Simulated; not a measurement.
**Co₂O: density, localisation and related maps**

```xyz
6
Lattice="0.0000 0.0000 -4.3614 0.0000 -4.6237 0.0000 -2.8647 0.0000 0.0000" Properties=species:S:1:pos:R:3 pbc="T T T"
Co    0.0000   -3.1210   -3.2231
Co   -1.4324   -3.8146   -1.0424
Co    0.0000   -1.5027   -1.1383
Co   -1.4324   -0.8092   -3.3190
O     0.0000    0.0000    0.0000
O    -1.4324   -2.3119   -2.1807
```

Space group Pnnm; built by placing these elements on a known structure type; not relaxed (largest force 0.5 eV/Å); computed pressure about 5 GPa in this cell; computed without spin polarisation.

Computed with an electronic-structure code, DFT, PAW plane waves, PBE.

The density is the valence pseudo-density of a PAW calculation; it isn't the true density close to the nuclei.

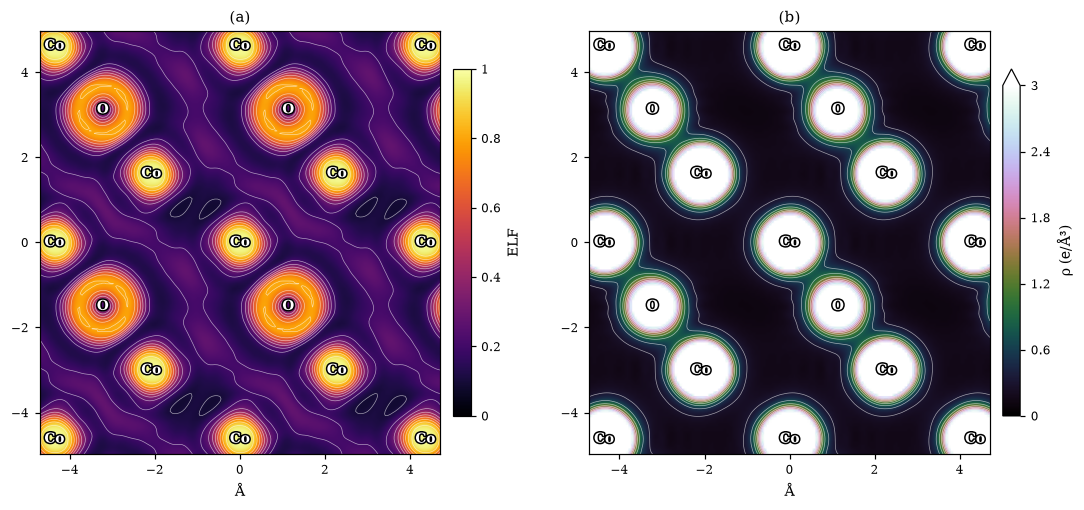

Figure 1. (a) ELF; (b) valence electron density on the (001) plane of the conventional cell.

What does the map show?

Answer. The plane passes through Co and O nuclei. Co–O (1.89 Å): ρ is about 0.78 e/Å³ halfway; the ELF peaks at about 0.80 in the valence shell of O, 0.6 Å from its nucleus, and is about 0.20 at the midpoint; no localised pair shows between them. Between the atoms the lowest density in this plane is 0.12 e/Å³. The features right at Co lie inside the PAW spheres, where the map follows smoothed inner orbitals and isn't to be read closely.

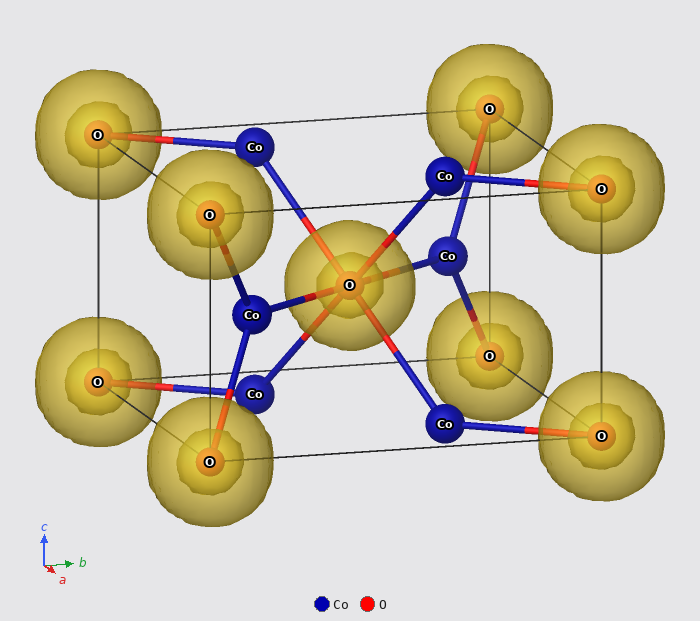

Figure 2. Isosurface of the ELF at 0.7 (yellow), seen slightly off an axis. Core shells and regions of very low density are left out. Sticks mark near contacts.

Identify the bonds, lone pairs and shells in this picture.

Answer. The surface consists of two regions wrapped around O (the valence shell of each), counted in one cell of 6 atoms. Regions shared between cells count once. Profiles from the grid: Co–O (1.95 Å): the ELF peaks at about 0.80 in the valence shell of O, 0.6 Å from its nucleus, and is about 0.15 at the midpoint (no shared electron pair shows on this line).

How much charge does the calculation move between the atoms?

Answer. Electrons move from Co towards O. Bader charges: Co +0.54 and O −1.07 e.

Does the calculation make it a metal, or give it a gap?

Answer. It has no gap at the Fermi level in this calculation; for some compounds with open d or f shells that is a failure of the functional, or of the magnetic order tried, and not a property.

Cost: the run behind this (6 atoms in its input) took 59 s of wall time on one thread of Intel Xeon Platinum 8488C (Sapphire Rapids), with a peak memory of 0.53 GiB. The command was `dft run input.yaml --threads 1 --pin off --max-ram 2560MiB --backend cpu --events-out ev --progress --plain --runs-dir out`. The host was shared, so the time is rough. The program was a development build.
